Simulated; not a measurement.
Given this structure, coordinates from a relaxation at fixed volume with DFT r2SCAN, scalar-relativistic, plane waves, PAW, written in its standard cell:

```yaml
crystal:
  lattice:
    - [4.23514, 0.00000, 0.00000]
    - [-2.11757, 3.66773, 0.00000]
    - [0.00000, 0.00000, 4.28496]
  atoms:
    - { symbol: Th, position: [0.00000, 0.00000, 0.00000] }
    - { symbol: Ga, position: [0.33333, 0.66667, 0.50000] }
    - { symbol: Ga, position: [0.66667, 0.33333, 0.50000] }
```

Predict the [211] zone-axis pattern (80 kV, kinematic, B = 0.3 Å²).

The spots form a centred rectangular net with both shortest vectors at d = 2.79 Å, 82.3° apart. They are -1 1 1 and 0 -1 1. The pattern has symmetry 2mm. Reflections such as 1 1 -3, 2 -1 -3, 0 3 -3 are allowed by the space group alone, but for these atoms absent or too weak to see.

Strongest reflections with d > 0.83 Å, one of each family (|F|² from tabulated Gaussian fits of the electron scattering factors, times a small damping for the curvature of the Ewald sphere):

```tsv
hkl	d (Å)	I (strongest = 100)
1 -2 0	2.118	100
1 -1 -1	2.786	98
2 -3 -1	1.319	22
2 -4 0	1.059	21
1 0 -2	1.850	8
2 -2 -2	1.393	4
```

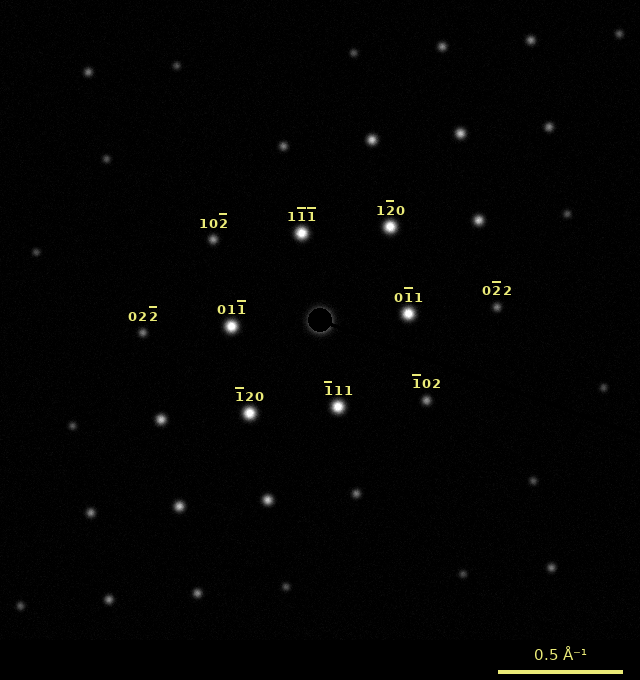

Calculated pattern, seen from the source side with [211] pointing towards the source.

Timing: the r2SCAN fixed-volume relaxation behind this (3 atoms in its input) took 9.7 s (wall time) on 4 threads of Arm Neoverse V1, with a peak memory of 0.61 GiB. Command: `dft run input.yaml --threads 4 --pin off --max-ram 8192MiB --backend cpu --events-out ev --progress --plain --runs-dir out`. The host was shared with other jobs. The program was a development build.
